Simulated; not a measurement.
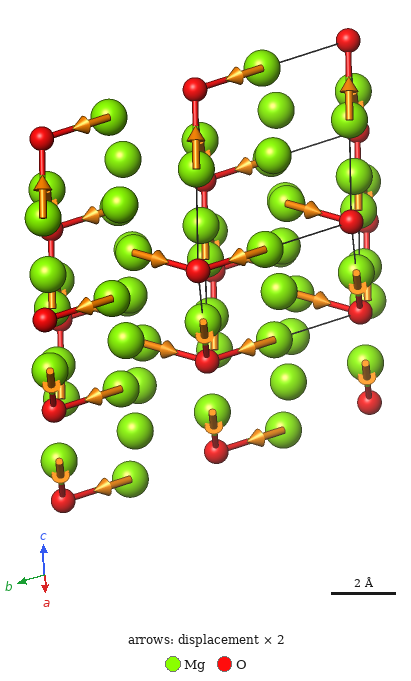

This is a relaxation of crystalline Mg$_{7}$O (a generated structure, set up in I-43m) (coarse preliminary run). The starting structure is drawn; orange arrows show the displacements (the part carried along by the change of the cell is left out), 2 times their true length.

The picture is a ball-and-stick view of the cell of the calculation, repeated 2 × 2 × 1 with one cell outlined, seen from a free direction.

These are results of DFT PBE, scalar-relativistic, plane waves, PAW, not measurements.

Input
```yaml
crystal:
  lattice:
    - [-3.36240192, 3.36240192, 3.36240192]
    - [3.36240192, -3.36240192, 3.36240192]
    - [3.36240192, 3.36240192, -3.36240192]
  atoms:
    - { symbol: Mg, position: [0.0, 0.5, 0.5] }
    - { symbol: Mg, position: [0.5, 0.0, 0.5] }
    - { symbol: Mg, position: [0.5, 0.5, 0.0] }
    - { symbol: Mg, position: [0.43802951, 0.43802951, 0.43802951] }
    - { symbol: Mg, position: [0.0, 0.0, 0.56197049] }
    - { symbol: Mg, position: [0.0, 0.56197049, 0.0] }
    - { symbol: Mg, position: [0.56197049, 0.0, 0.0] }
    - { symbol: O, position: [0.0, 0.0, 0.0] }
basis:
  ecutwfc: 420
kpoints:
  mp_grid: { grid: [4, 4, 4] }
hamiltonian:
  xc: pbe
scf:
  occupations: { method: gaussian, width: 0.1 }
  lower_state_search: "off"
output:
  forces: true
  stress: true
  eigenvalues: true
relax:
  adjacent_minimum: "off"
  f_tol: 0.04
  max_steps: 70
  cell: { stress_tol: 0.4 }
```

Run as
```bash
dft run input.yaml --threads 1 --pin off --max-ram 2560MiB --backend cpu --events-out ev --progress --plain --runs-dir out
```

Describe the change and its energy.

Answer. Over 5 accepted moves (7 points after the start) the energy falls by 2.050 eV per cell of the calculation. The largest force component goes from 0.37 to 0.0015 eV/Å. The pressure goes from 3.11 to 0.32 GPa. The line search rejected the trial step at point 4 of the run, counted from 0. The SCF was repeated once at an unchanged geometry on a basis and grid sized afresh for the cell, which shifted the energy by 42.4 meV per cell of the calculation at most. The largest moves relative to the cell, 0.71 Å, are those of Mg4, Mg5, Mg6 and Mg7. Mg4 goes along [−1 −1 −1]. O stays in place. The volume changes by +21.3 %, with a = b = c 5.824 → 6.211 Å (+6.6 %). Near-neighbour distances that change, for instance: Mg4–O8 2.551 → 2.011 Å, Mg1–Mg4 2.812 → 2.928 Å. The space group stays I-43m (No. 217).

Limits of the set-up: without a dispersion correction the spacing of layers or molecules that only dispersion holds together is unreliable.

The PBE cell relaxation behind this (8 atoms in its input) took 69 s on one thread of Intel Xeon at 2.5 GHz (Skylake/Cascade Lake), with a peak memory of 0.41 GiB. The host was shared, and the program was a development build.
